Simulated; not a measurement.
**GaSe: one candidate structure**

Where does GaSe go from the start given, wurtzite type (P6_3mc, No. 186)?

Method: DFT r2SCAN, scalar-relativistic, plane waves, PAW.

**1. The system as given**

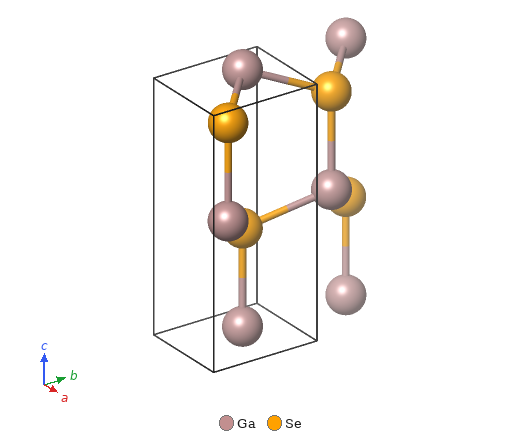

The starting structure, seen slightly off an axis (gallium pink, selenium orange). 1×2×1 cells are drawn. Atoms on the faces are drawn again on the opposite ones.

Coordinates:

```xyz
4
Lattice="4.3318 0.0000 0.0000 -2.1659 3.7514 0.0000 0.0000 0.0000 6.9372" Properties=species:S:1:pos:R:3 pbc="T T T"
Ga    0.0000    2.5009    0.0000
Ga    2.1659    1.2505    3.4686
Se    0.0000    2.5009    2.6507
Se    2.1659    1.2505    6.1193
```

**2. Probe: one point at the start**

The input, input.yaml:

```yaml
crystal:
  lattice:
    - [4.3317654253, 0.0, 0.0]
    - [-2.1658827126, 3.7514189015, 0.0]
    - [0.0, 0.0, 6.9371729466]
  atoms:
    - { symbol: Ga, position: [0.3333333333, 0.6666666667, 0.0] }
    - { symbol: Ga, position: [0.6666666667, 0.3333333333, 0.5] }
    - { symbol: Se, position: [0.3333333333, 0.6666666667, 0.3821] }
    - { symbol: Se, position: [0.6666666667, 0.3333333333, 0.8821] }
basis:
  ecutwfc: 500
kpoints:
  mp_grid: { grid: [6, 6, 4] }
hamiltonian:
  xc: r2scan
scf:
  occupations: { method: gaussian, width: 0.1 }
  lower_state_search: "off"
output:
  forces: true
  stress: true
  eigenvalues: true
```

The log of the run (excerpt; [...] marks lines left out):

```text
[...]
SCF converged after 8 iterations
Free energy (F): -18537.653673 eV
[...]
E sigma→0 (E₀):  -18537.644226 eV
Entropy (-TS):   -0.018895 eV (-4.724 meV/atom)
Fermi energy:    6.485190 eV
[...]
--- Forces (eV/Å), atoms counted from 1 ---
  atom   1  Ga     0.00000000    -0.00000000    -0.08321758
  atom   2  Ga    -0.00000000     0.00000000    -0.08321758
  atom   3  Se    -0.00000000    -0.00000000     0.08328946
  atom   4  Se     0.00000000     0.00000000     0.08328946
[...]
--- Stress (GPa, compression-positive) ---
       -0.246578       0.000000      -0.000000
        0.000000      -0.246578       0.000000
       -0.000000       0.000000      -1.585419
  P = ⅓ Tr σ = -0.6929 GPa (-6.929 kbar)
--- Band table (eV; the first three rows and the last of 21) ---
[...]
```

It took 9.2 s on 1 thread of an x86-64 CPU, shared host; peak memory 0.63 GiB.

From the probe: pressure -0.7 GPa, largest force 0.08 eV/Å, gap on this mesh none (metal). The gap decides the next run's mesh: 12×12×6 points.

[end of part 1 of 3]
